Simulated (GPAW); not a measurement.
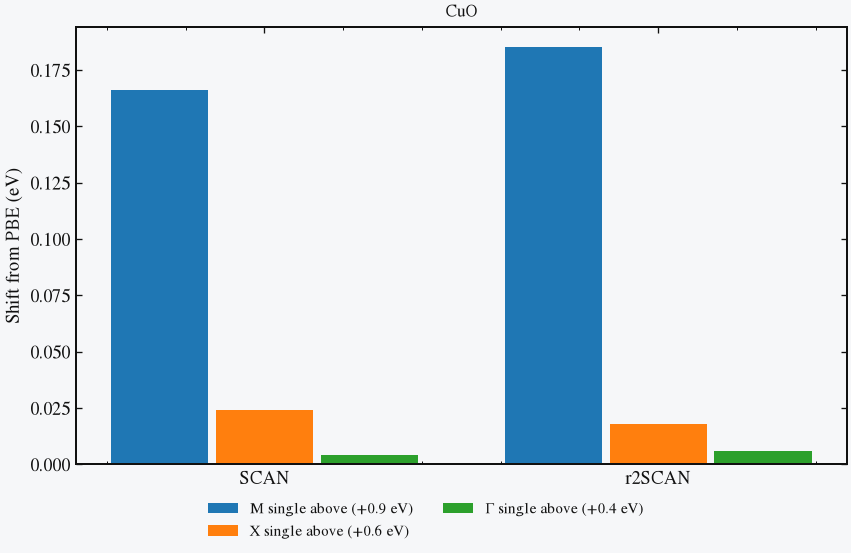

Levels near the Fermi level of CuO, space group P4_2/mmc, 4 atoms in the cell (a = 3.422 Å, c = 4.260 Å (tetragonal axes)), a metal, by three methods on one cell, as shifts from PBE. Each level is counted from the Fermi level of its run and named by k point, degeneracy (spin aside) and side; the legend gives its PBE energy.

Which method departs most from PBE, and how?

r2SCAN (and SCAN nearly alike): it moves M single above by +0.18 eV, X single above by +0.02 eV and Γ single above by +0.01 eV.

```
method  M single above (eV)  X single above (eV)  Γ single above (eV)
   PBE                 0.86                 0.60                 0.44
  SCAN                 1.02                 0.62                 0.45
r2SCAN                 1.04                 0.62                 0.45
```

Settings. PBE: GPAW PAW data sets (gpaw-data 1.2.1), 6×6×5 k mesh, 800 eV cutoff, Fermi-Dirac smearing of 0.05 eV (GPAW 26.7.0). SCAN: GPAW PAW data sets (gpaw-data 1.2.1), 6×6×5 k mesh, 800 eV cutoff, Fermi-Dirac smearing of 0.05 eV (GPAW). r2SCAN: GPAW PAW data sets (gpaw-data 1.2.1), 6×6×5 k mesh, 800 eV cutoff, Fermi-Dirac smearing of 0.05 eV (GPAW 26.7.0). No run carries moments or holds spin-orbit coupling.

The run has no spin polarisation, though such a crystal can be magnetic. Semilocal functionals often make such compounds metallic where correlation or magnetic order opens a gap, which also shifts bond lengths. The k mesh is thin for a metal, so its Fermi level is uncertain. The usual form of CuO is monoclinic. The cell was built from a pattern and not relaxed, so its bond lengths can be off. SCAN and r2SCAN: the PAW data sets were made with another functional. The Fermi levels are those of this mesh and smearing.

Wall times with 4 atoms in the input: PBE band structure, 3.5 min; r2SCAN band structure, 9.4 min; SCAN band structure, 10 min. They ran on one thread of Intel Xeon Platinum 8259CL (Skylake/Cascade Lake). The times give a sense of scale, and aren't a controlled comparison. The hosts were shared with other jobs.
